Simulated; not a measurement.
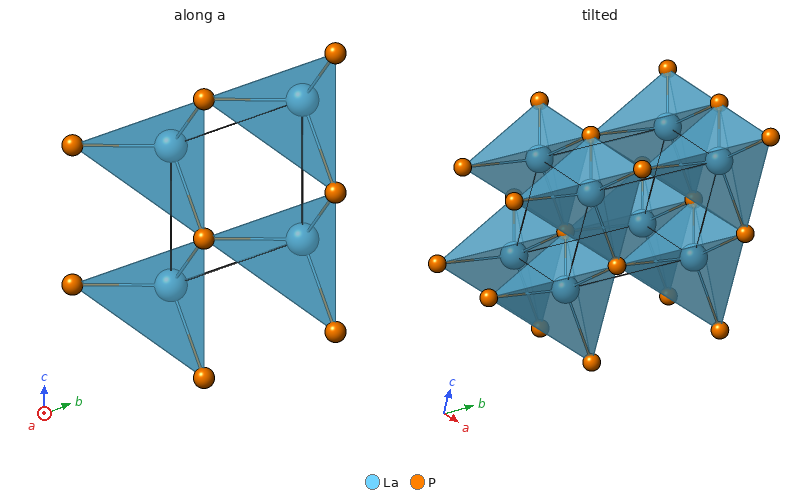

Shown here is a polyhedral view of the crystal, taken along the a axis and slightly off an axis. The parallelepiped is the simulation cell. Some neighbours outside the box are added.

This input was run:
```yaml
crystal:
  lattice:
    - [-0.0232148625, 3.2931940636, 3.2931940636]
    - [3.2931940636, -0.0232148625, 3.2931940636]
    - [3.2931940636, 3.2931940636, -0.0232148625]
  atoms:
    - { symbol: La, position: [-0.0007287197, -0.0007287197, -0.0007287197] }
    - { symbol: P, position: [0.2507287197, 0.2507287197, 0.2507287197] }
kpoints:
  mp_grid: { grid: [4, 4, 4] }
  band_path:
    path:
      - [0.0, 0.0, 0.0]
      - [-0.5, -0.5, 0.0]
      - [-0.375, -0.375, 0.25]
      - [-0.375, 0.0, 0.375]
      - [0.0, 0.0, 0.5]
      - [-0.5, -0.25, 0.25]
    npoints: 1
hamiltonian:
  xc: hse06
scf:
  occupations: { method: fixed }
  n_extra_bands: 4
output:
  forces: true
  stress: true
  eigenvalues: true
```
Run as:
```sh
dft run input.yaml --threads 4 --pin off --max-ram 3686MiB --backend cpu --events-out ev --progress --plain --runs-dir out
```

Level of theory: DFT, HSE06, plane waves, PAW. Settings were plane-wave cutoff 420 eV, k-points on a 4×4×4 grid, no spin polarisation.

**Is it conducting or gapped at this level?**

A semiconductor at this level, with a gap of 2.10 eV, direct.

**How far is the cell from zero pressure?**

The computed pressure is 0.2 GPa (compressed: it would expand).

It goes back to a structure type filled with these elements by a generator (whether the compound takes this form wasn't checked). The cell was then strained or its atoms displaced on purpose. It went into a calculation with the program.

Timing: the HSE06 single point behind this (2 atoms in its input) took 15 s on 4 threads (processor not recorded). The program was a development build.
